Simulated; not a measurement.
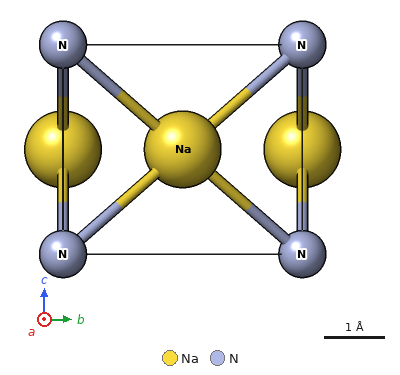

Starting structure of crystalline Na3N (a generated structure, set up in P6/mmm) (coarse preliminary run). A ball-and-stick model of the cell of the calculation, seen along the a axis.

Level of theory: DFT PBE, scalar-relativistic, plane waves, PAW.

Input file:
```yaml
crystal:
  lattice:
    - [4.61270295, 0.0, 0.0]
    - [-2.30635147, 3.99471793, 0.0]
    - [0.0, 0.0, 3.4961969]
  atoms:
    - { symbol: Na, position: [0.5, 0.0, 0.5] }
    - { symbol: Na, position: [0.0, 0.5, 0.5] }
    - { symbol: Na, position: [0.5, 0.5, 0.5] }
    - { symbol: "N", position: [0.0, 0.0, 0.0] }
basis:
  ecutwfc: 420
kpoints:
  mp_grid: { grid: [6, 6, 6] }
hamiltonian:
  xc: pbe
scf:
  occupations: { method: gaussian, width: 0.1 }
  lower_state_search: "off"
output:
  forces: true
  stress: true
  eigenvalues: true
relax:
  adjacent_minimum: "off"
  f_tol: 0.04
  max_steps: 70
  cell: { stress_tol: 0.4 }
```

Run as
```bash
dft run input.yaml --threads 1 --pin off --max-ram 2048MiB --backend cpu --events-out ev --progress --plain --runs-dir out
```

Where does the relaxation end?

After 5 accepted moves (7 points after the start) the energy has fallen by 0.785 eV per cell of the calculation. All forces vanish by symmetry, so only the cell relaxes. The pressure goes from 3.78 to 0.22 GPa. The SCF was repeated twice at an unchanged geometry on a basis and grid sized afresh for the cell, which shifted the energy by 42.9 meV per cell of the calculation at most. No atom moves by more than 0.005 Å relative to the cell. The drawn cell changes as follows: a = b 4.613 → 5.279 Å (+14.4 %), c 3.496 → 3.118 Å (−10.8 %); the volume changes by +16.8 %. Among the contacts that change: Na1–Na1 3.496 → 3.118 Å, Na1–Na2 2.306 → 2.640 Å, Na1–N4 2.894 → 3.066 Å. The space group stays P6/mmm (No. 191). The run took 17 s on 1 thread of Arm Neoverse V1 (shared host), peak memory 0.33 GiB.

History of the run:

```tsv
step	E − E(0), meV/atom	pressure, GPa	volume, Å³/atom	note
0	0.00	3.78	16.106	
1	-68.29	4.44	15.788	
2	-153.72	3.21	16.395	
3	-181.21	0.60	17.852	
4	-182.12	0.03	18.219	
5	-192.84	0.79	18.219	same geometry, new basis
6	-195.73	0.22	18.815	
7	-196.30	0.22	18.815	same geometry, new basis
```

The structure at the end:

```
Na N
1.0
     5.27918    0.00000    0.00000
    -2.63959    4.57191    0.00000
     0.00000    0.00000    3.11812
Na N
3 1
Direct
  0.50000 0.00000 0.50000
  0.00000 0.50000 0.50000
  0.50000 0.50000 0.50000
  0.00000 0.00000 0.00000
```

After the run, drawn alike:

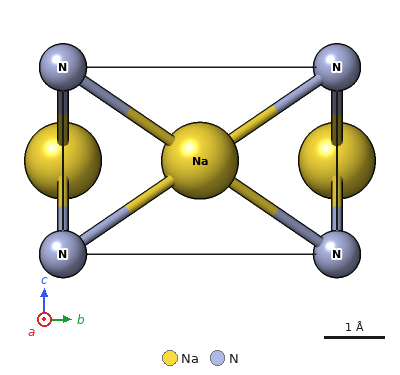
